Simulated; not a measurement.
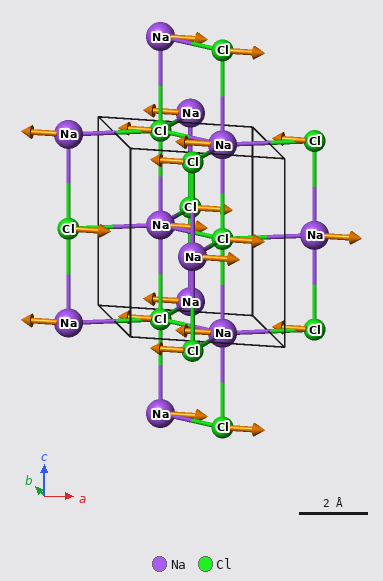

One vibrational mode of solid NaCl (a generated structure) at the zone centre. The orange arrows give the relative displacements of the atoms. Style: ball-and-stick. Shown: the cell of the calculation, slightly off an axis.

Method: DFT PBE, scalar-relativistic, plane waves, PAW.

Input
```yaml
crystal:
  lattice:
    - [4.7815761665, 0.0, 0.0]
    - [-2.3907880833, 4.1409664303, 0.0]
    - [0.0, 0.0, 5.65691991]
  atoms:
    - { symbol: Na, position: [0.6666666667, 0.3333333333, 4.558e-07] }
    - { symbol: Na, position: [0.3333333333, 0.6666666667, 0.5000004558] }
    - { symbol: Cl, position: [0.6666666667, 0.3333333333, 0.4999995442] }
    - { symbol: Cl, position: [0.3333333333, 0.6666666667, 0.9999995442] }
basis:
  ecutwfc: 420
kpoints:
  mp_grid: { grid: [6, 6, 4] }
hamiltonian:
  xc: pbe
scf:
  occupations: { method: fixed }
output:
  eigenvalues: true
phonons:
  method: dfpt
  dielectric: true
  rigid_motions: translations
  eigenvectors: true
  qmesh: [2, 2, 1]
  temperatures: { t_max: 1000, t_step: 100 }
  qpath:
    path:
      - [[0.0, 0.0, 0.0], [0.5, 0.0, 0.0], [0.33333333, 0.33333333, 0.0], [0.0, 0.0, 0.0], [0.0, 0.0, 0.5], [0.5, 0.0, 0.5], [0.33333333, 0.33333333, 0.5], [0.0, 0.0, 0.5]]
      - [[0.5, 0.0, 0.5], [0.5, 0.0, 0.0]]
      - [[0.33333333, 0.33333333, 0.5], [0.33333333, 0.33333333, 0.0]]
    npoints: 8
```

Command:
```bash
dft run input.yaml --threads 1 --pin off --max-ram 2560MiB --backend cpu --events-out ev --progress --plain --runs-dir out
```

Frequencies are those without the non-analytic (LO–TO) term.

**What mode is this, and where does it lie in the spectrum?**

This is the E₂g mode (doubly degenerate; one member of the set is drawn) at 2.52 THz, the lowest optical level, Raman-active by symmetry. All motion is along a; atoms of one kind move against one another, with no net shift of any sublattice; it mainly bends the Cl–Na bonds; the kinetic energy is shared as Cl 58 %, Na 42 %.

Timing: the PBE phonon run behind this took 2.5 min of wall time on one thread of Arm Neoverse V1, with a peak memory of 0.75 GiB. The host was shared, and the program was a development build.
